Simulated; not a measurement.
Take the following structure.

```cif
data_structure
_symmetry_space_group_name_H-M 'P 1'
_symmetry_Int_Tables_number 1
_cell_length_a 4.9712
_cell_length_b 4.9712
_cell_length_c 3.2670
_cell_angle_alpha 90.000
_cell_angle_beta 90.000
_cell_angle_gamma 90.000
_cell_volume 80.74
loop_
_atom_site_label
_atom_site_type_symbol
_atom_site_fract_x
_atom_site_fract_y
_atom_site_fract_z
_atom_site_occupancy
Sn1 Sn 0.00000 0.00000 0.00000 1
Sn2 Sn 0.50000 0.50000 0.50000 1
O1 O 0.30873 0.30873 0.00000 1
O2 O 0.80873 0.19127 0.50000 1
O3 O 0.19127 0.80873 0.50000 1
O4 O 0.69127 0.69127 0.00000 1
```

> Summarise the structure in words.

Formula: SnO2. The atoms follow space group P4_2/mnm (No. 136); the Bravais lattice is primitive tetragonal. This arrangement goes by the name rutile. Content of the cell: 2 Sn, 4 O (Z = 2). The polyhedra are SnO6 octahedra; they share corners and edges. Each Sn is bonded to six O in a distorted octahedral arrangement at 2.12 to 2.17 Å. O bonds to three Sn at 2.12 to 2.17 Å. The bonds build a three-dimensional framework.

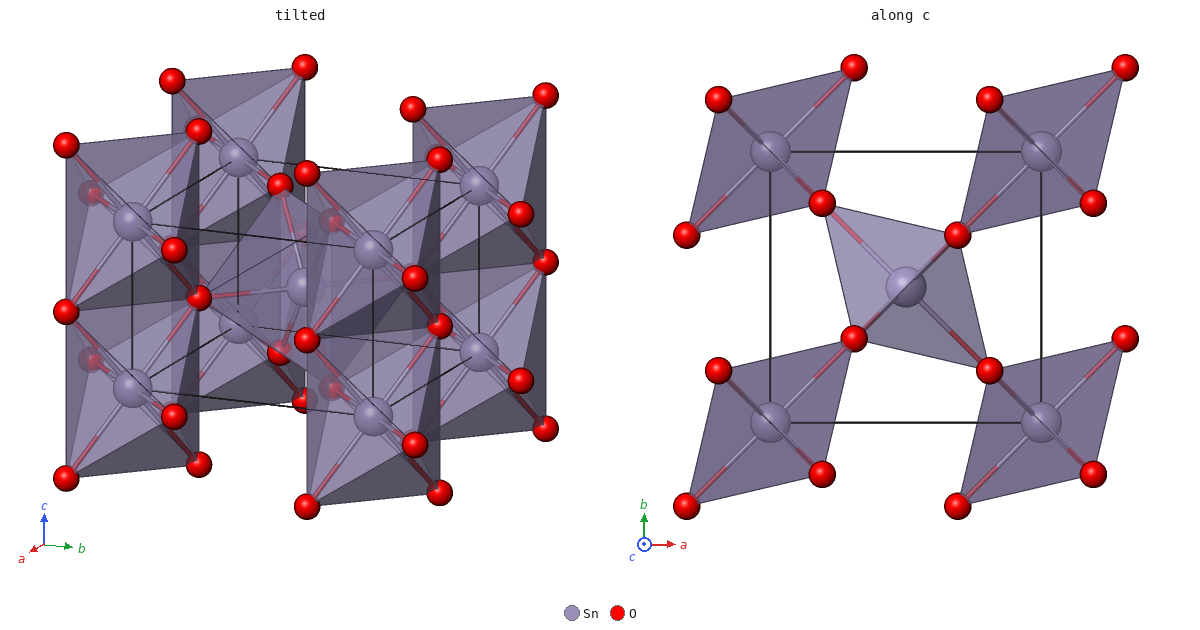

Polyhedral model, viewed slightly off an axis and along the c axis. One conventional unit cell is framed, with atoms on its boundary repeated. A few atoms beyond the faces are included.

The structure was taken from a structure type known for this compound. It was relaxed at fixed volume with DFT PBE, spin-orbit coupling, plane waves, PAW.

At this level of theory the run's own cell isn't at rest (stretched, at -9 GPa), so its distances can differ from those at equilibrium, the more so the softer the solid.

Timing: the PBE fixed-volume relaxation with spin-orbit coupling behind this (6 atoms in its input) needed 92 s (wall time) on 4 threads of Arm Neoverse V1, with a peak memory of 0.93 GiB. Command: `dft run input.yaml --threads 4 --pin off --max-ram 7168MiB --backend cpu --events-out ev --progress --plain --runs-dir out`. The host was shared with other jobs. The program was a development build.
